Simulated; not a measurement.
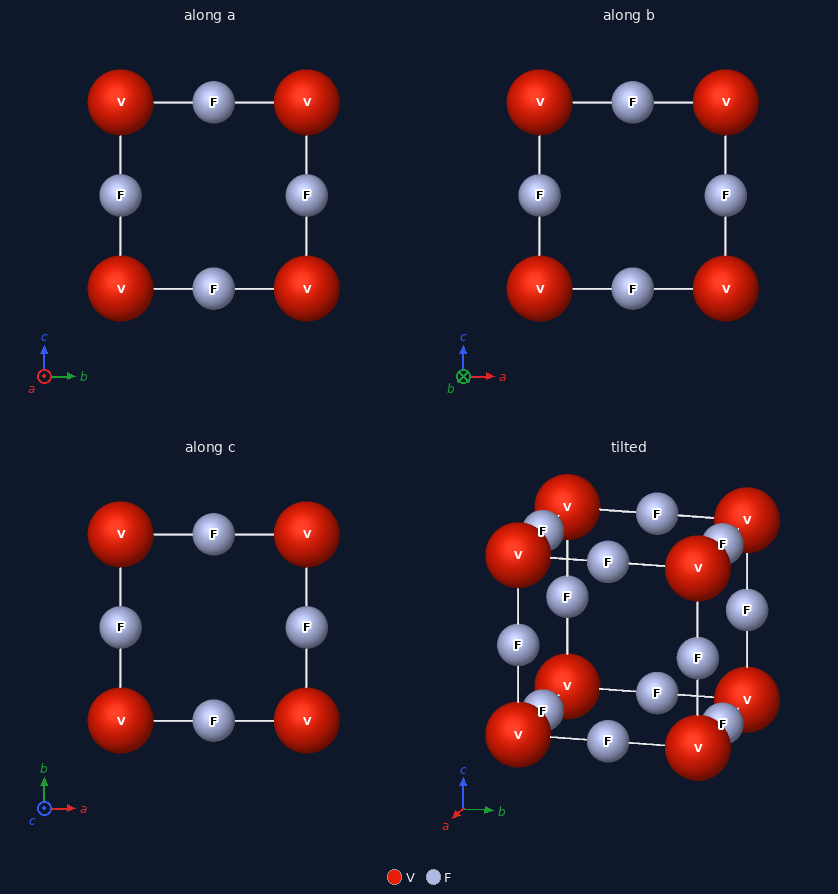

Shown here is a spheres-only view of the crystal, taken along the a axis, along the b axis, along the c axis and slightly off an axis. Thin lines show the conventional unit cell, with boundary atoms drawn in all their periodic places.

Lattice parameters: a = 3.880 Å, b = 3.880 Å, c = 3.880 Å, α = 90.00°, β = 90.00°, γ = 90.00°.

Q: Give the atomic positions as a table of Wyckoff sites.

A: Space group Pm-3m (No. 221).
```json
{"atom": "V", "site": "1a", "x": "0.0000", "y": "0.0000", "z": "0.0000"}
{"atom": "F", "site": "3d", "x": "0.5000", "y": "0.0000", "z": "0.0000"}
```

Provenance: a structure type filled with these elements by a generator (whether the compound takes this form wasn't checked). Earlier steps of the study, as a rule a relaxation of our own, may have changed the cell and positions, so they can lie some per cent off the listed ones. It went into a calculation with the program.

Time and hardware: the PBE single point behind this (8 atoms in its input) took 17 s on 2 threads of Arm Neoverse V2, with a peak memory of 0.6 GiB. The host was shared, and the program was a development build.
